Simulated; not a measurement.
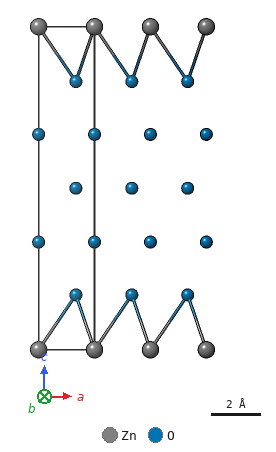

This is the input geometry for a relaxation of a crystal of ZnO$_{5}$ (a generated structure, set up in P-6m2) (coarse preliminary run). Style: ball-and-stick. Shown: the cell of the calculation, repeated 3 × 1 × 1 with one cell outlined, along the b axis.

Method: DFT PBE, scalar-relativistic, plane waves, PAW.

Input file:
```yaml
crystal:
  lattice:
    - [2.64252745, 0.0, 0.0]
    - [-1.32126373, 2.28849591, 0.0]
    - [0.0, 0.0, 13.22290626]
  atoms:
    - { symbol: Zn, position: [0.0, 0.0, 0.0] }
    - { symbol: O, position: [0.66666667, 0.33333333, 0.16976275], spin: 1.0 }
    - { symbol: O, position: [0.0, 0.0, 0.33336717], spin: 1.0 }
    - { symbol: O, position: [0.66666667, 0.33333333, 0.5], spin: 1.0 }
    - { symbol: O, position: [0.0, 0.0, 0.66663283], spin: 1.0 }
    - { symbol: O, position: [0.66666667, 0.33333333, 0.83023725], spin: 1.0 }
basis:
  ecutwfc: 420
kpoints:
  mp_grid: { grid: [6, 6, 2] }
hamiltonian:
  xc: pbe
scf:
  occupations: { method: gaussian, width: 0.1 }
  lower_state_search: "off"
output:
  forces: true
  stress: true
  eigenvalues: true
  populations: true
magnetization:
  spin_polarized: true
relax:
  adjacent_minimum: "off"
  f_tol: 0.04
  max_steps: 70
  cell: { stress_tol: 0.4 }
```

Run as
```bash
dft run input.yaml --threads 1 --pin off --max-ram 2560MiB --backend cpu --events-out ev --progress --plain --runs-dir out
```

**Predict the outcome.**

The energy falls by 3.909 eV per cell of the calculation in 14 accepted moves (17 points after the start). Largest force component: 0.96 eV/Å at the start, 0.013 eV/Å at the end. The pressure goes from −7.04 to 0.10 GPa. The SCF was repeated 3 times at an unchanged geometry on a basis and grid sized afresh for the cell, which shifted the energy by 0.161 eV per cell of the calculation at most. The largest moves relative to the cell, 0.73 Å, are those of O2 and O6. O2 goes along −c. Zn stays in place. The drawn cell changes as follows: a = b 2.643 → 3.131 Å (+18.5 %), c 13.223 → 10.435 Å (−21.1 %); the volume changes by +10.8 %. Among the contacts that change: Zn1–O2 2.714 → 2.089 Å. The space group stays P-6m2 (No. 187). Cost: 5.4 min on 1 thread of Arm Neoverse N1, on a shared host, peak memory 0.35 GiB.

The structure at the end:

```xyz
6
Lattice="3.1311 0.0000 0.0000 -1.5655 2.7116 0.0000 0.0000 0.0000 10.4353" Properties=species:S:1:pos:R:3 pbc="T T T"
Zn   -1.5655    2.7116    0.0000
O     1.5655    0.9039    1.0464
O    -1.5655    2.7116    4.0257
O     1.5655    0.9039    5.2176
O    -1.5655    2.7116    6.4096
O     1.5655    0.9039    9.3889
```

After the run, drawn alike:

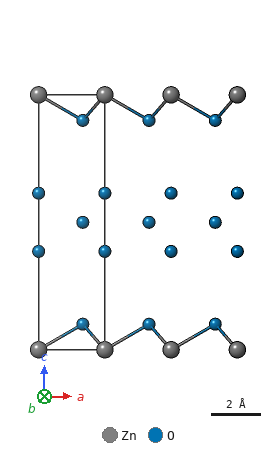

Limits of the set-up: the k-point mesh may be coarse for a cell with partly filled bands.
